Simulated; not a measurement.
## Band-structure calculation of MgTe (part 1 of 2)

MgTe (P6₃mc, 4 atoms in the cell), computed with DFT, r2SCAN with spin-orbit coupling, plane waves, PAW.

The structure was built on a prototype by a generator. The geometry comes from this level: r2SCAN (a point of a series of strains). It belongs to a series of runs on one base structure; here: hydrostatic strain -1.0%. Figures and captions count atoms from 1; the log counts them from 0 in places.

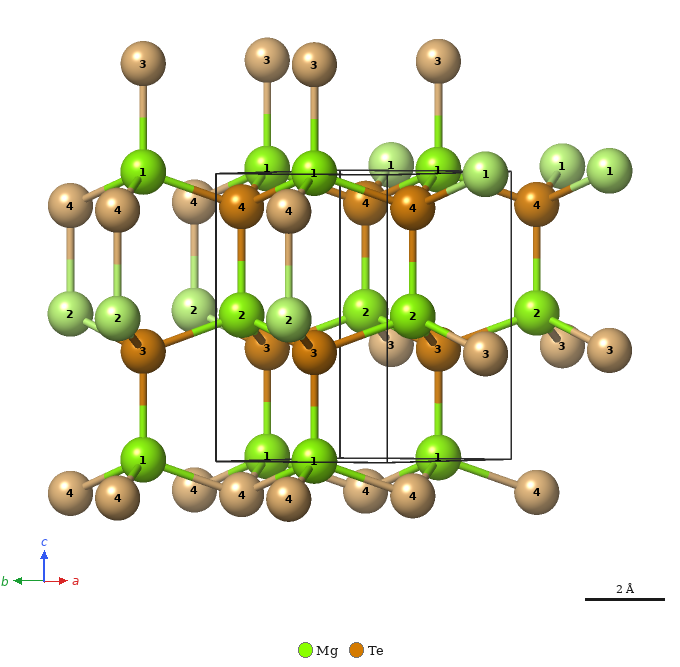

**Figure 1.** The structure (ball-and-stick view of the cell of the calculation, repeated 2 × 2 × 1, seen at an oblique angle; neighbours outside the cell are drawn fainter; atoms are numbered from 1 in the order of the input). An atom can appear more than once, as a periodic image. Near neighbours in the periodic cell (some may lie outside the picture): Mg has 4 Te at 2.77 to 2.78 Å; Te has 4 Mg at 2.77 to 2.78 Å.

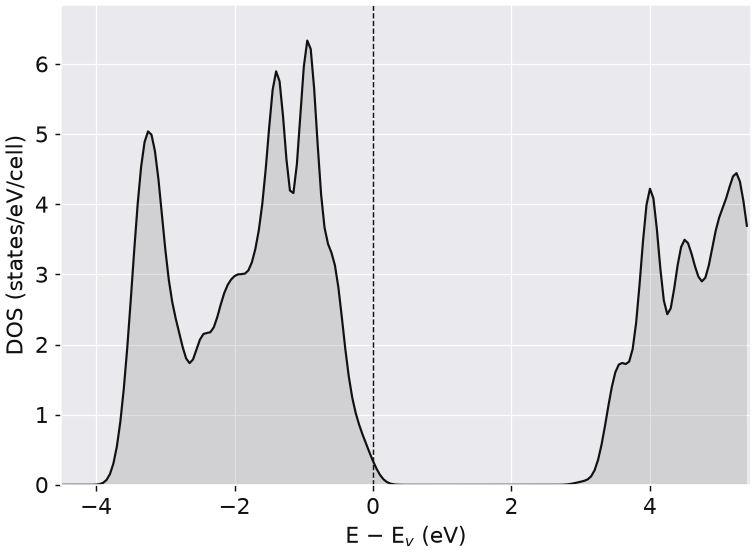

**Figure 2.** Density of states (the curve is built from the levels of the k mesh with Gaussians 0.3 eV wide, which also blur the band edges), with energies from the valence-band top. There is a gap of 3.05 eV on the k-point mesh. Small ripples come from the finite k-point mesh.

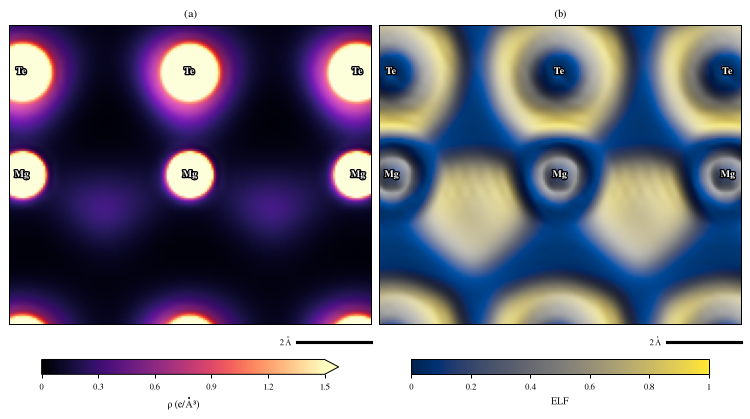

**Figure 3.** (a) valence charge density (pseudo); (b) ELF on the (010) plane of the conventional cell. Atoms in the plane: Mg and Te. Mg–Te (2.78 Å): ρ is about 0.32 e/Å³ halfway; the ELF is about 0.85 at the midpoint. Away from the nuclei the density in this plane falls to 0.02 e/Å³ at its lowest. The plotted fields are those of the smooth pseudo-waves, so they aren't physical inside the PAW spheres.

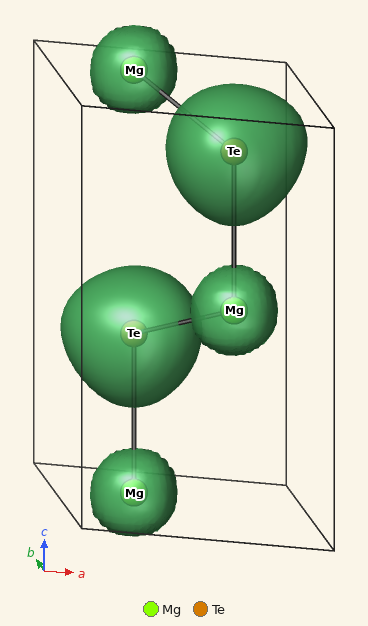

**Figure 4.** Isosurface of the valence pseudo-density at 0.4 e/Å³ (green), seen slightly off an axis. Sticks mark near contacts. The outline is the cell set on symmetry axes. At this value the density breaks into separate islands; it holds about 80 % of the electrons treated as valence (semicore included). It is pinched off along the Mg–Te (2.77 Å) contacts. On the grid the lowest density along these lines, outside the cores, is 0.2 e/Å³ (Mg–Te, 2.77 Å).

These pictures come from the run below.

Input
```yaml
crystal:
  lattice:
    - [4.5318592894, 0.0, 0.0]
    - [-2.2659296447, 3.924705271, 0.0]
    - [0.0, 0.0, 7.3805383669]
  atoms:
    - { symbol: Mg, position: [0.3333333333, 0.6666666667, -0.0006080519] }
    - { symbol: Mg, position: [0.6666666667, 0.3333333333, 0.4993919481] }
    - { symbol: Te, position: [0.3333333333, 0.6666666667, 0.3756080519] }
    - { symbol: Te, position: [0.6666666667, 0.3333333333, 0.8756080519] }
kpoints:
  mp_grid: { grid: [6, 6, 4] }
  band_path:
    path:
      - [0.0, 0.0, 0.0]
      - [0.5, 0.0, 0.0]
      - [0.3333333333, 0.3333333333, 0.0]
      - [0.0, 0.0, 0.5]
      - [0.5, 0.0, 0.5]
      - [0.3333333333, 0.3333333333, 0.5]
      - [-0.010417, 0.005208, 0.0]
    npoints: 1
hamiltonian:
  xc: r2scan
scf:
  occupations: { method: fixed }
  n_extra_bands: 10
magnetization:
  noncollinear: true
  spin_orbit: true
output:
  forces: true
  stress: true
  eigenvalues: true
  write_density: true
  write_potential: true
  elf: true
  volumetric_format: npy
```

Output
```
scf.n_extra_bands = 10 over 52 filled bands (N_el = 52.0): the run solves 62 bands
Engine: dft, x86_64-unknown-linux-gnu
Pseudopotentials: kind: paw_fr
Pseudopotential: Mg, paw_fr, valence charge 10, recommended cutoff 500 eV (meta_gga), Mg.paw#standard-fr
Pseudopotential: Te, paw_fr, valence charge 16, recommended cutoff 500 eV (meta_gga), Te.paw#standard-fr
Functional definition: r2SCAN
  parameter k0 = 0.174
  parameter k1 = 0.065
  parameter a1 = 4.9479
  exchange = r2scan_x(k0 = k0, k1 = k1, a1 = a1)
  correlation = r2scan_c
non-collinear run that drives no moment, with spin-orbit: no starting moment large enough to seed its density (crystal.atoms[].spin), no starting occupations that ask for one, no magnetisation constraint and no magnetic field, so the semilocal B_xc is pinned to zero
Crystal: 4 atoms, lattice volume = 131.272 Å³
Basis set: ecut = 500 eV, 3357 PW (Γ), exchange–correlation on 144×144×216 points (64 copies of the dense FFT grid, shifted against one another)
Bands: 62, of which v1, the nominal top of the filled ones, is band 52 counted from 1 (51 counted from 0)
Symmetry: 12 space group operations + 12 with time reversal
Magnetic group: BNS 186.204 (UNI 1434), of the structure as read, at distance tolerance 5.1e-5 Å
k-points: 21 of 144 (time reversal used)
Projection manifold: j_resolved (fully-relativistic pseudo-atomic orbitals)
Non-local potential: Mg, projectors of the file, l = 0: 3, l = 1: 4, l = 2: 2
Non-local potential: Te, projectors of the file, l = 0: 2, l = 1: 4, l = 2: 4, l = 3: 4
PAW form: soft (Blöchl's): semilocal exchange-correlation on the pseudo side does not see the compensation charge
PAW frozen core: Mg, regenerated for the run's functional (the file was generated under x = pbe(κ = 0.804, μ = 0.2195149727645171), c = pbe(β = 0.06672455060314922))
PAW frozen core: Te, regenerated for the run's functional (the file was generated under x = pbe(κ = 0.804, μ = 0.2195149727645171), c = pbe(β = 0.06672455060314922))
PAW one-centre angular grid: Mg, 302 points (default); XC on 397 of its mesh's 2593 points in the sphere
PAW one-centre angular grid: Te, 590 points (default); XC on 224 Gauss nodes
Initial density: superposition of atomic densities (chi_scale 0.1, normalization cell, long waves kept (reshape's long-wave potential 0.00 eV rms))
Initial wavefunctions: pseudopotential atomic-orbital guess
Functional: x = r2scan, c = r2scan; τ floored in thin density (d = 2e-4 eV/Å³)
iter 1 solved again at ethr=1.64e-3 eV; its pass at ethr=3.10e-3 eV (dr2=8.54e-1 eV) is discarded
SCF iter   1: F=—  HF=-17823.498850 eV  |F-HF|=—  |Δ(HF+E_count)|=         —  Δρ=3.16e-2  dr2=8.59e-1  dr2_τ=9.88e-4  dr2_m=0.00e0 (ungated)  ethr=1.64e-3  |M|=0.00e0 ∫|m|=0.00e0 μB  |m|>n=0.0e0 m-floor=0.0e0 τ_xc=0.0e0  β_m=0.30  ⟨swp⟩=1.5  Hψ=6924  notcnv=0  defer=117
preconditioner: auto → Resta (q_TF=auto, 2.338 Å⁻¹)  ε∞=2.8  [insulator: Δε(μ)=2.680 eV  Ē_g=9.779 eV  n_scr=34 (ndim 8)  ℏωp=13.0 eV  f_vac=0.042  ε∞_Penn≈2.8]
spin=Noncollinear: Resta preconditioning applied to the charge; magnetization (m_x, m_y, m_z) channels mix plain (no charge-response kernel on spin).
SCF iter   2: F=—  HF=-17823.572628 eV  |F-HF|=—  |Δ(HF+E_count)|=   7.38e-2  Δρ=2.18e-2  dr2=4.47e-1  dr2_τ=1.72e-3  dr2_m=0.00e0 (ungated)  ethr=1.64e-3  |M|=0.00e0 ∫|m|=0.00e0 μB  |m|>n=0.0e0 m-floor=0.0e0 τ_xc=0.0e0  β_m=0.61  ⟨swp⟩=3.0  Hψ=1704  notcnv=0  defer=125
SCF iter   3: F=—  HF=-17823.710700 eV  |F-HF|=—  |Δ(HF+E_count)|=   1.38e-1  Δρ=3.88e-3  dr2=2.54e-2  dr2_τ=1.16e-4  dr2_m=0.00e0 (ungated)  ethr=8.60e-4  |M|=0.00e0 ∫|m|=0.00e0 μB  |m|>n=0.0e0 m-floor=0.0e0 τ_xc=0.0e0  β_m=0.76  ⟨swp⟩=4.6  Hψ=2506  notcnv=0  defer=128
SCF iter   4: F=—  HF=-17823.723679 eV  |F-HF|=—  |Δ(HF+E_count)|=   1.30e-2  Δρ=7.28e-4  dr2=5.33e-4  dr2_τ=4.82e-6  dr2_m=0.00e0 (ungated)  ethr=4.89e-5  |M|=0.00e0 ∫|m|=0.00e0 μB  |m|>n=0.0e0 m-floor=0.0e0 τ_xc=0.0e0  β_m=0.88  ⟨swp⟩=4.4  Hψ=1814  notcnv=0  defer=129
SCF iter   5: F=—  HF=-17823.723666 eV  |F-HF|=—  |Δ(HF+E_count)|=   1.32e-5  Δρ=1.63e-4  dr2=4.74e-5  dr2_τ=1.88e-7  dr2_m=0.00e0 (ungated)  ethr=1.02e-6  |M|=0.00e0 ∫|m|=0.00e0 μB  |m|>n=0.0e0 m-floor=0.0e0 τ_xc=0.0e0  β_m=0.85  ⟨swp⟩=3.0  Hψ=2334  notcnv=0  defer=127
SCF iter   6: F=—  HF=-17823.724026 eV  |F-HF|=—  |Δ(HF+E_count)|=   3.60e-4  Δρ=4.29e-5  dr2=3.80e-6  dr2_τ=2.23e-8  dr2_m=0.00e0 (ungated)  ethr=9.11e-8  |M|=0.00e0 ∫|m|=0.00e0 μB  |m|>n=0.0e0 m-floor=0.0e0 τ_xc=0.0e0  β_m=0.91  ⟨swp⟩=2.2  Hψ=2066  notcnv=0  defer=126
SCF iter   7: F=—  HF=-17823.724030 eV  |F-HF|=—  |Δ(HF+E_count)|=   3.87e-6  Δρ=1.21e-5  dr2=2.48e-7  dr2_τ=5.25e-10  dr2_m=0.00e0 (ungated)  ethr=7.31e-9  |M|=0.00e0 ∫|m|=0.00e0 μB  |m|>n=0.0e0 m-floor=0.0e0 τ_xc=0.0e0  β_m=0.95  ⟨swp⟩=2.2  Hψ=1546  notcnv=0  defer=126
SCF iter   8: F=-17823.724030 eV  HF=-17823.724030 eV  |F-HF|=9.46e-10  |Δ(HF+E_count)|=   2.61e-7  Δρ=1.64e-6  dr2=4.10e-9  dr2_τ=1.10e-11  dr2_m=0.00e0 (ungated)  ethr=1.92e-10  |M|=0.00e0 ∫|m|=0.00e0 μB  |m|>n=0.0e0 m-floor=0.0e0 τ_xc=0.0e0  ⟨swp⟩=23.7  Hψ=13851  notcnv=0
SCF 1 converged in 8 iterations: F = -17823.724030 eV  dr2 = 4.10e-9
  greatest PAW one-centre occupation: 1.000 electrons in one spin orbital (limit 2), on the Mg atom at site 1 (counted from 0), in its partial waves of l = 0
NSCF: frozen V_eff on 7 k-points
SCF converged after 8 iterations
Magnetization: |M| = 0.0000 μB,  M = (+0.0000, +0.0000, +0.0000) μB
Absolute magnetization: 0.0000 μB (∫|m|)
  site 0: m = (+0.0000, +0.0000, +0.0000) μB, |m| = 0.0000 μB  (R = 1.14 Å)
  site 1: m = (+0.0000, +0.0000, +0.0000) μB, |m| = 0.0000 μB  (R = 1.14 Å)
  site 2: m = (+0.0000, +0.0000, +0.0000) μB, |m| = 0.0000 μB  (R = 1.14 Å)
  site 3: m = (+0.0000, +0.0000, +0.0000) μB, |m| = 0.0000 μB  (R = 1.14 Å)
Free energy (F): -17823.724030 eV
Harris-Foulkes:  -17823.724030 eV  (|F-HF|=9.46e-10)
Internal energy: -17823.724030 eV  (E = F + TS)
E sigma→0 (E₀):  -17823.724030 eV
Fermi energy:    4.606948 eV
--- Per-component energies (eV) ---
  E_band       = -1376.207788
  E_kinetic    = 513.074281
  E_local      = -6571.595470  (includes V_loc(G=0)·N_el)
  E_nonlocal   = -426.836143
  E_hartree    = 3133.661932
  E_xc         = -285.691001
  E_vxc        = -303.007958  (∫ρ·V_xc dr)
  E_paw        = -9945.158663  (= ΣΔE_a)
  E_vpaw       = -873.825088  (= ΣTr[D̂ρ^β])
  E_aug_tail   = -0.000076  (compensation charges beyond the density's cutoff)
  E_vtau       = 18.662106  (kinetic-family band-sum trace: ∫τ·v_τ [+ j·A + Jᵃ·Aᵃ] dr)
  E_ewald      = -4241.720517
  E_core_change = 0.541628  (= ΣΔE_core)
  E_smearing   = -0.000000  (= −TS)
  E_closure    = 0.000000  (closes the sum)
  Σ components = -17823.724030   (vs F -17823.724030, Δ=0.00e0)
--- Forces (eV/Å), atoms counted from 1 ---
  atom   1  Mg     0.00000000     0.00000000     0.00031777
  atom   2  Mg     0.00000000    -0.00000000     0.00031777
  atom   3  Te    -0.00000000    -0.00000000    -0.00033363
  atom   4  Te     0.00000000     0.00000000    -0.00033363
  max |Σ_I F_I| component: 3.17e-5 eV/Å
--- Stress (GPa, compression-positive) ---
        1.192574       0.000000      -0.000000
        0.000000       1.192574       0.000000
       -0.000000       0.000000       1.198454
  P = ⅓ Tr σ = 1.1945 GPa (11.945 kbar)
--- Band table (eV; the first three rows and the last of 21) ---
  k-point 0: bands = ["-73.5768", "-73.5768", "-73.5768", "-73.5768", "-38.8711", "-38.8711", "-38.8710", "-38.8710", "-38.5821", "-38.5821", "-38.5819", "-38.5819", "-38.5812", "-38.5812", "-38.5812", "-38.5812", "-32.3012", "-32.3012", "-32.3010", "-32.3010", "-32.3008", "-32.3008", "-32.3007", "-32.3007", "-30.8421", "-30.8421", "-30.8421", "-30.8421", "-30.8346", "-30.8346", "-30.8346", "-30.8346", "-30.8345", "-30.8345", "-30.8340", "-30.8340", "-6.2746", "-6.2746", "-5.5960", "-5.5960", "0.9478", "0.9478", "3.5888", "3.5888", "3.7675", "3.7675", "4.0760", "4.0760", "4.6056", "4.6056", "4.6069", "4.6069", "7.6575", "7.6575", "8.0151", "8.0151", "10.1918", "10.1918", "10.2117", "10.2117", "10.5895", "10.5895"]
```

The run behind this (4 atoms in its input) took 15 s of wall time on one NVIDIA H100 GPU, with 2 threads of AMD EPYC 7R13 (Zen 3). The host was shared, and the program was a development build.
